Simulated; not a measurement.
**Single-point calculation of CsBr**

System: CsBr (Pm-3m, 2 atoms in the cell).
Method: DFT, PBE, all-electron LAPW, scalar-relativistic, no spin polarisation.

It belongs to a series of runs on one base structure; here: reactant 2, LAPW.

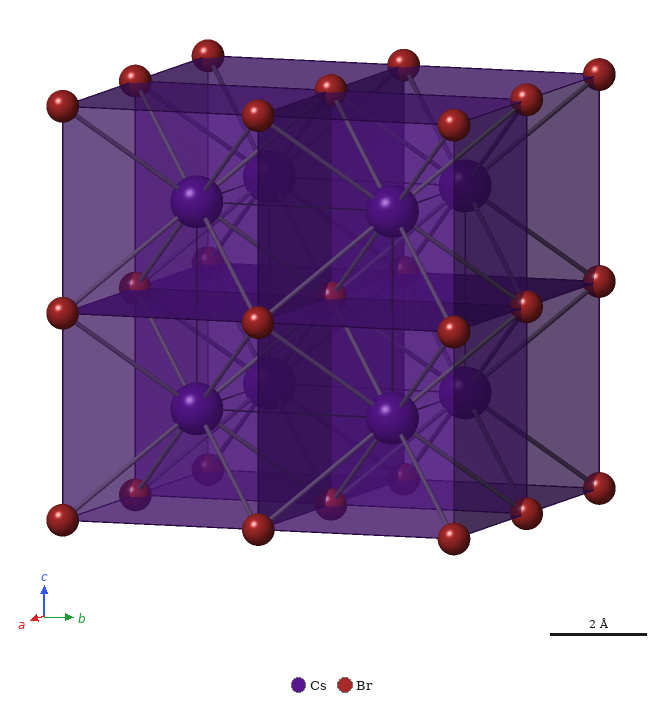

**Figure 1.** The structure as given in the input (polyhedral view of the cell of the calculation, seen slightly off an axis; polyhedra are completed across the faces of the cell).

## Input
```yaml
crystal:
  lattice:
    - [4.3893015159, 0.0, 0.0]
    - [0.0, 4.3893015159, 0.0]
    - [0.0, 0.0, 4.3893015159]
  atoms:
    - { symbol: Cs, position: [0.0, 0.0, 0.0] }
    - { symbol: Br, position: [0.5, 0.5, 0.5] }
kpoints:
  mp_grid: { grid: [7, 7, 7] }
scf:
  occupations: { method: fermi_dirac, width: 0.02 }
hamiltonian:
  xc: pbe
  pseudopotentials: { kind: all_electron, lapw: { basis_error: 0.0005 } }
output:
  forces: true
  stress: true
  eigenvalues: true
```

Launch command:
```bash
dft run input.yaml --threads 2 --pin off --max-ram 5120MiB --backend cpu --events-out ev --progress --plain --runs-dir out
```

## Log
```
LAPW: plane waves up to 5.262 Å⁻¹, error target 5.0e-4 eV per atom; small_component_spin mean_spin; Br in spheres of 1.877 Å, 23 of its electrons in bands, Dirac shells []; Cs in spheres of 1.924 Å, 25 of its electrons in bands, Dirac shells [] (how accurate: hamiltonian.pseudopotentials.lapw.basis_error, Limitations)
Engine: dft, x86_64-unknown-linux-gnu
Pseudopotentials: kind: all_electron
Pseudopotential: Cs, LAPW, valence charge 25, lapw/all_electron/scalar/gaussian/Cs, Koelling and Harmon's equation, gaussian nucleus
Pseudopotential: Br, LAPW, valence charge 23, lapw/all_electron/scalar/gaussian/Br, Koelling and Harmon's equation, gaussian nucleus
Functional definition: PBE
  parameter kappa = 0.804
  parameter beta = 0.06672455060314922
  exchange = pbe_x(kappa = kappa, mu = beta*pi^2/3)
  correlation = pbe_c(beta = beta)
Crystal: 2 atoms, lattice volume = 84.564 Å³
Basis set: ecut = 105.48545883341315 eV, 203 PW (Γ), exchange–correlation at level 2
Bands: 29, of which v1, the nominal top of the filled ones, is band 24 counted from 1 (23 counted from 0)
Symmetry: 48 space group operations
Space group: Pm-3m (ITA 221), of the structure as read, at distance tolerance 4.4e-5 Å
k-points: 20 of 343
Non-local potential: Cs, projectors of the file, none
Non-local potential: Br, projectors of the file, none
Initial density: superposition of atomic densities (chi_scale 0.1, normalization cell, long waves kept (reshape's long-wave potential 0.00 eV rms))
Initial wavefunctions: plane waves of lowest kinetic energy (no species holds an atomic orbital)
Functional: x = pbe(κ = 0.804, μ = 0.2195149727645171), c = pbe(β = 0.06672455060314922)
iter 1 solved again at ethr=7.36e-4 eV; its pass at ethr=1.00e-1 eV (dr2=3.53e-1 eV) is discarded
SCF iter   1: F=—  HF=-282814.520893 eV  |F-HF|=—  |Δ(HF+E_count)|=         —  Δρ=1.14e-2  dr2=3.53e-1  ethr=7.36e-4  ⟨swp⟩=2.6  Hψ=3408  notcnv=0
preconditioner: auto → Resta (q_TF=auto, 2.483 Å⁻¹)  ε∞=2.5  [insulator: Δε(μ)=5.025 eV  Ē_g=12.201 eV  σ=0.020 eV  W_gap=1.00  n_scr=26 (ndim 8)  ℏωp=15.1 eV  f_vac=0.127  D(μ)=0.00/eV (n_scr^D=0)  ε∞_Penn≈2.5]
SCF iter   2: F=—  HF=-282814.243625 eV  |F-HF|=—  |Δ(HF+E_count)|=   2.77e-1  Δρ=5.52e-3  dr2=9.14e-2  ethr=7.36e-4  ⟨swp⟩=3.0  Hψ=1987  notcnv=0
SCF iter   3: F=—  HF=-282814.238368 eV  |F-HF|=—  |Δ(HF+E_count)|=   5.26e-3  Δρ=3.40e-3  dr2=3.62e-2  ethr=1.90e-4  ⟨swp⟩=2.0  Hψ=1938  notcnv=0
iter 4 solved again at ethr=5.01e-6 eV; its pass at ethr=7.54e-5 eV (dr2=2.40e-3 eV) is discarded
SCF iter   4: F=—  HF=-282814.242147 eV  |F-HF|=—  |Δ(HF+E_count)|=         —  Δρ=8.60e-4  dr2=2.40e-3  ethr=5.01e-6  ⟨swp⟩=2.0  Hψ=3120  notcnv=0
the basis was enlarged: its passes take 151.0 KiB over the memory plan, 2 of 2 planned eigensolver slots
SCF iter   5: F=—  HF=-282814.242505 eV  |F-HF|=—  |Δ(HF+E_count)|=   3.58e-4  Δρ=2.02e-4  dr2=6.81e-5  ethr=5.00e-6  ⟨swp⟩=2.6  Hψ=1991  notcnv=0
SCF iter   6: F=—  HF=-282814.242618 eV  |F-HF|=—  |Δ(HF+E_count)|=   1.13e-4  Δρ=4.29e-5  dr2=1.94e-6  ethr=1.42e-7  ⟨swp⟩=3.0  Hψ=1983  notcnv=0
SCF iter   7: F=—  HF=-282814.242633 eV  |F-HF|=—  |Δ(HF+E_count)|=   1.55e-5  Δρ=2.49e-5  dr2=6.23e-7  ethr=4.04e-9  ⟨swp⟩=3.0  Hψ=1996  notcnv=0
SCF iter   8: F=-282814.242635 eV  HF=-282814.242635 eV  |F-HF|=8.95e-8  |Δ(HF+E_count)|=   1.83e-6  Δρ=5.52e-6  dr2=3.97e-8  ethr=1.30e-9  ⟨swp⟩=3.0  Hψ=2009  notcnv=0
SCF 1 converged in 8 iterations: F = -282814.242635 eV  dr2 = 3.97e-8
SCF converged after 8 iterations
Free energy (F): -282814.242635 eV
Harris-Foulkes:  -282814.242635 eV  (|F-HF|=8.95e-8)
Internal energy: -282814.242635 eV  (E = F + TS)
E sigma→0 (E₀):  -282814.242635 eV
Fermi energy:    6.910862 eV
--- Per-component energies (eV) ---
  E_band       = -3045.335248
  E_kinetic    = 297961.214951
  E_xc         = -7753.594524
  E_electrostatic = -573021.863062  (all electrons and nuclei)
  E_smearing   = -0.000000  (= −TS)
  E_closure    = 0.000000  (closes the sum)
  E_atoms      = -282808.241084  (free atoms, spherical and without spin; not in F)
  Σ components = -282814.242635   (vs F -282814.242635, Δ=0.00e0)
  Basis errors (estimates in eV, not in F): energy 1.8e-4 per atom: plane waves 1.6e-4 (1.1e-4 summed), levels above the bands 1.5e-123, relativity 2.1e-8, radial functions 1.9e-5, core shells 4.1e-7; eigenvalues (radial functions only) 1.1e-5; not estimated: angular momenta, meshes, grids; target (lapw.basis_error) 5.0e-4; muffin-tin radii Br 1.877 Å, Cs 1.924 Å
--- Forces (eV/Å), atoms counted from 1 ---
  atom   1  Cs    -0.00000000     0.00000000     0.00000000
  atom   2  Br     0.00000000    -0.00000000    -0.00000000
  max |Σ_I F_I| component: 9.53e-31 eV/Å
--- Stress (GPa, compression-positive) ---
        0.004014       0.000000      -0.000000
        0.000000       0.004014       0.000000
       -0.000000       0.000000       0.004014
  P = ⅓ Tr σ = 0.0040 GPa (0.040 kbar)
--- Band table (eV; the first three rows and the last of 20) ---
  k-point 0: bands = ["-160.1483", "-160.1483", "-160.1483", "-148.9955", "-148.9955", "-148.9955", "-62.5202", "-62.5202", "-62.5183", "-62.5183", "-62.5183", "-53.4435", "-53.4435", "-53.4435", "-53.4430", "-53.4430", "-15.1155", "-7.5295", "-1.7394", "-1.7394", "-1.7394", "4.7410", "4.7410", "4.7410", "9.0170", "9.7400", "9.7400", "13.6623", "13.6623"]
  k-point 1: bands = ["-160.1483", "-160.1483", "-160.1483", "-148.9955", "-148.9955", "-148.9955", "-62.5202", "-62.5202", "-62.5183", "-62.5183", "-62.5183", "-53.4435", "-53.4435", "-53.4435", "-53.4430", "-53.4430", "-15.1082", "-7.5298", "-1.8079", "-1.7245", "-1.7245", "4.4643", "4.7130", "4.7130", "9.4723", "9.8608", "10.1420", "13.5361", "13.5361"]
  k-point 2: bands = ["-160.1483", "-160.1483", "-160.1483", "-148.9955", "-148.9955", "-148.9955", "-62.5202", "-62.5202", "-62.5183", "-62.5183", "-62.5183", "-53.4435", "-53.4435", "-53.4435", "-53.4430", "-53.4430", "-15.0917", "-7.5312", "-1.9524", "-1.6905", "-1.6905", "3.9574", "4.6484", "4.6484", "10.1946", "10.5119", "11.1256", "13.3785", "13.3785"]
  k-point 19: bands = ["-160.1483", "-160.1483", "-160.1483", "-148.9955", "-148.9955", "-148.9955", "-62.5201", "-62.5201", "-62.5183", "-62.5183", "-62.5183", "-53.4435", "-53.4435", "-53.4435", "-53.4430", "-53.4430", "-15.0142", "-7.3896", "-2.0769", "-2.0652", "-2.0652", "3.7967", "3.7967", "3.8692", "12.1498", "12.6160", "12.6160", "13.4009", "13.4009"]
```

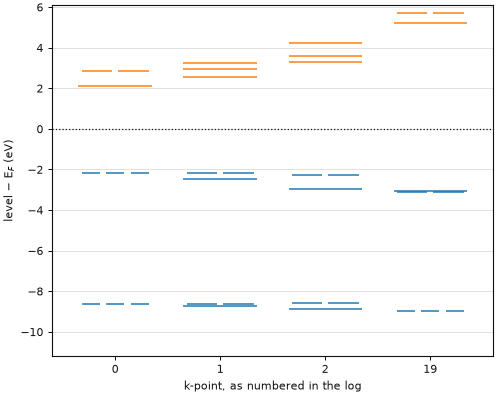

**Figure 2.** Kohn–Sham levels near the Fermi level (dotted) at the few k-points that the log prints; levels within 0.02 eV of each other stand side by side. Among these points the highest filled and lowest empty levels are 4.28 eV apart, which is the gap on the mesh.

## Key numbers

- outcome: converged
- space group (tolerance 0.01 Å): Pm-3m (221)
- electrons in bands (core shells apart): 48
- free energy: −282814.2426 eV
- Fermi energy: 6.911 eV
- gap on the k-point mesh: 4.27 eV
- pressure: 0.00 GPa
- largest force (length of the vector): under 0.001 eV/Å
- hardware: 2 threads of AMD EPYC (Zen 5), 32 GiB of memory available, shared host
- wall time: 1.2 s (CPU time 2.2 s)
- peak memory: 0.31 GiB
